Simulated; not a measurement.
BAs

Input

```
crystal:
  lattice:
    - [0.0, 2.3842, 2.3842]
    - [2.3842, 0.0, 2.3842]
    - [2.3842, 2.3842, 0.0]
  atoms:
    - { symbol: B, position: [0.0, 0.0, 0.0] }
    - { symbol: As, position: [0.25, 0.25, 0.25] }
basis:
  ecutwfc: 420
kpoints:
  mp_grid: { grid: [10, 10, 10] }
hamiltonian:
  xc: pbesol
scf:
  occupations: { method: gaussian, width: 0.02 }
output:
  forces: true
  stress: true
  eigenvalues: true
  write_density: true
  write_potential: true
  elf: true
  volumetric_format: npy
```

Launched as:

```sh
dft run input.yaml --threads 1 --pin off --max-ram 1228MiB --backend cpu --events-out ev --progress --plain --runs-dir out
```

Below, planes, directions and counts refer to the conventional cell (a = 4.77 Å, b = 4.77 Å, c = 4.77 Å, α = 90.00°, β = 90.00°, γ = 90.00°).

Space group F-43m; a generated structure, not necessarily the stable one; changed on purpose from its base cell (volume × 1.000 of the coarse rest volume).

All numbers below come from DFT PBEsol, scalar-relativistic, plane waves, PAW.

> Predict the valence pseudo-density and electron localisation function between the atoms.

B–As (2.06 Å): the density is about 0.79 e/Å³ at the midpoint; the ELF peaks at about 0.90 between the atoms, as expected for localised, covalent bonding.

> Does the calculation give a band gap?

It is gapped, with a Kohn–Sham gap of 1.1 eV at the computed k-points, an upper bound to the gap of this method.

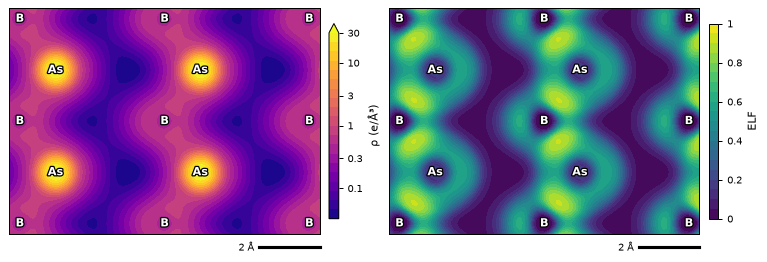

Computed valence pseudo-density and electron localisation function on the (011) plane of the conventional cell, in this order. 

In a PAW calculation such maps are meaningful between the atoms, not at the nuclei.

The PBEsol single point behind this (2 atoms in its input) took 2 s of wall time on one thread of Intel Xeon Platinum 8375C (Ice Lake), with a peak memory of 0.31 GiB. The host was shared, and the program was a development build.
